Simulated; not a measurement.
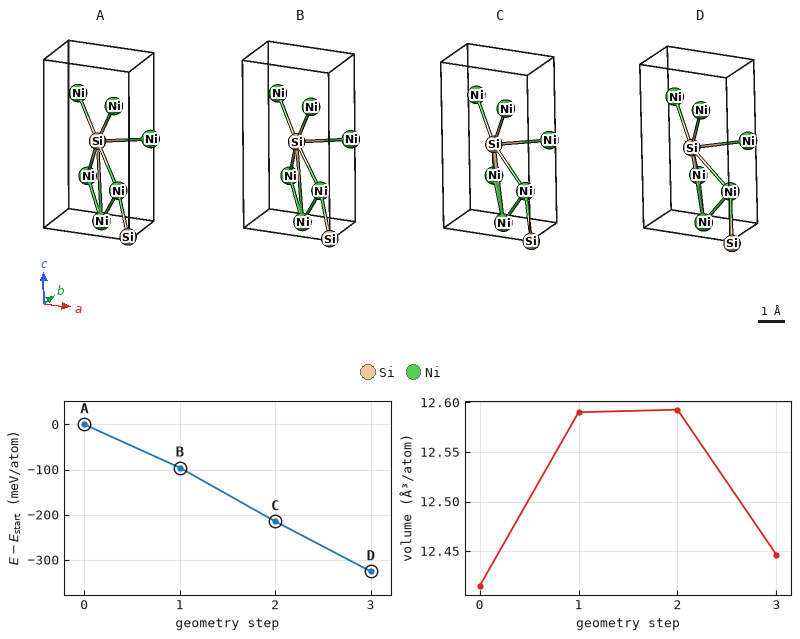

Frames of a relaxation of crystalline SiNi₃ (a generated structure, set up in P1) (coarse preliminary run), marked on the history of the run. The picture is a ball-and-stick view of the cell of the calculation, seen slightly off an axis.

Computed with DFT PBE, scalar-relativistic, plane waves, PAW.

Input file:
```yaml
crystal:
  lattice:
    - [2.2614889779, -2.3503789469, 2.3207336827]
    - [2.2838475078, 2.343736854, -2.3497343055]
    - [-0.0356427156, 4.6786417233, 4.6549939107]
  atoms:
    - { symbol: Si, position: [-0.0137632682, 0.0111725463, 0.0183468003] }
    - { symbol: Si, position: [0.4886299697, 0.490295437, 0.4956667212] }
    - { symbol: Ni, position: [0.5211844197, 0.5335533761, 0.0185491385] }
    - { symbol: Ni, position: [0.9667806882, -0.0163331513, 0.4869654911] }
    - { symbol: Ni, position: [0.798748651, 0.2540282557, 0.251551169] }
    - { symbol: Ni, position: [0.2028147314, 0.6888645375, 0.737386929] }
    - { symbol: Ni, position: [0.2892248056, 0.7740979035, 0.2422302268] }
    - { symbol: Ni, position: [0.7463800025, 0.2643210952, 0.7493035241] }
basis:
  ecutwfc: 420
kpoints:
  mp_grid: { grid: [6, 6, 4] }
hamiltonian:
  xc: pbe
scf:
  occupations: { method: gaussian, width: 0.2 }
  lower_state_search: "off"
output:
  forces: true
  stress: true
  eigenvalues: true
relax:
  adjacent_minimum: "off"
  f_tol: 0.025
  max_steps: 60
  cell: { stress_tol: 0.25 }
```

Command:
```bash
dft run input.yaml --threads 1 --pin off --max-ram 2560MiB --backend cpu --events-out ev --progress --plain --runs-dir out
```

What happens along the run?

The run was cut off at its time limit before it had confirmed the relaxation, so the last structure need not be the relaxed one. After 3 geometry steps the energy has fallen by 325 meV per atom. The largest force component goes from 3.4 to 0.98 eV/Å. The pressure goes from 9.12 to −4.45 GPa. Ni5 moves most relative to the cell: 0.49 Å along [1 1 0]. Largest moves by element: Ni 0.49 Å, Si 0.26 Å. The volume changes by +0.3 %, with a 4.003 → 4.009 Å (+0.1 %), b 4.029 → 4.090 Å (+1.5 %), c 6.600 → 6.429 Å (−2.6 %), α 90.1° → 91.7°, β 90.6° → 92.1°, γ 111.1° → 108.9°. Some distances before and after: Si2–Ni7 3.171 → 2.557 Å, Si2–Ni5 3.023 → 2.465 Å, Si1–Ni8 3.368 → 2.868 Å, Ni6–Ni8 2.007 → 2.401 Å. Bond angles that change, for instance: Ni3–Ni7–Ni4 173.3° → 146.2°, Si1–Ni5–Si2 170.9° → 144.8°, Ni3–Ni5–Ni4 170.6° → 145.3°. The space group stays P1 (No. 1). Cost: 5.7 min on 1 thread of Arm Neoverse V1 (shared host), peak memory 0.61 GiB. From step 0 to 1: Ni8 moves most (0.11 Å), volume +1.4 %, energy −95.8 meV per atom. From step 1 to 2: Ni5 moves most (0.20 Å), energy −119 meV per atom. From step 2 to 3: Ni atoms move most (0.20 Å), volume −1.2 %, energy −111 meV per atom.

```json
{"step": "0", "E − E(0), meV/atom": "0.00", "largest force component, eV/Å": "3.4313", "pressure, GPa": "9.12", "volume, Å³/atom": "12.415"}
{"step": "1", "E − E(0), meV/atom": "-95.79", "largest force component, eV/Å": "1.7109", "pressure, GPa": "2.92", "volume, Å³/atom": "12.590"}
{"step": "2", "E − E(0), meV/atom": "-214.76", "largest force component, eV/Å": "1.0514", "pressure, GPa": "-2.05", "volume, Å³/atom": "12.593"}
{"step": "3", "E − E(0), meV/atom": "-325.46", "largest force component, eV/Å": "0.9818", "pressure, GPa": "-4.45", "volume, Å³/atom": "12.446"}
```
